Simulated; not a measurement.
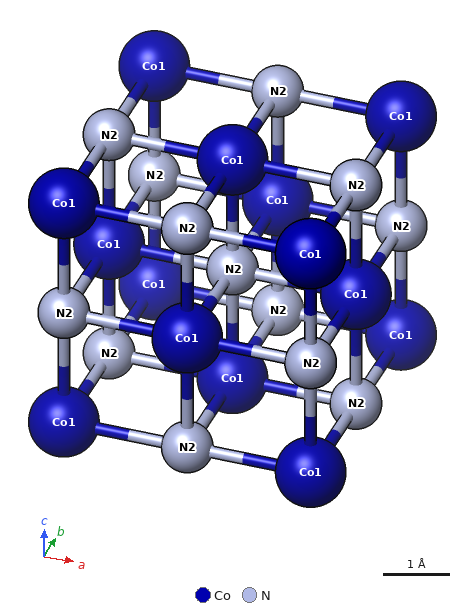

Reference structure: a crystal of CoN (a generated structure, set up in Fm-3m). The picture is a ball-and-stick view of the conventional cell (4 times the calculation's cell), seen from a free direction. Lengths and directions refer to the drawn axes.

Theory: DFT, PBE, all-electron PAW with datasets made for the crystal, scalar-relativistic. Set-up: plane-wave cutoff 460 eV; k-point mesh 14 × 14 × 14; occupations fermi dirac; smearing width 0.08 eV; collinear spin.

The variant: All lengths are scaled by −1.4 % (volume −4.0 %), the atoms keeping their fractional coordinates. No relaxation follows.

Question: Predict the response.

Answer: Among the bonded contacts that change: Co–N 2.001 → 1.974 Å. The space group stays Fm-3m (No. 225). It costs 12.4 meV per atom. The pressure goes from −0.1 to 13.3 GPa. All forces vanish by symmetry.

The changed structure in the same view:

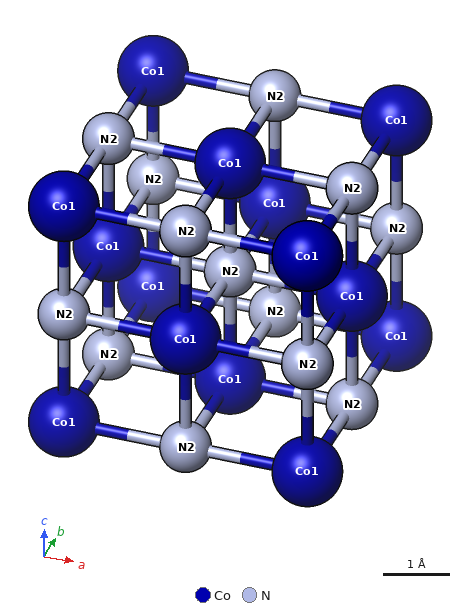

Cost: of two timed runs behind this (inputs of 2 atoms), the shorter took 66 s of wall time and the longer 2.5 min, on one thread (processor not recorded). The program was a development build.
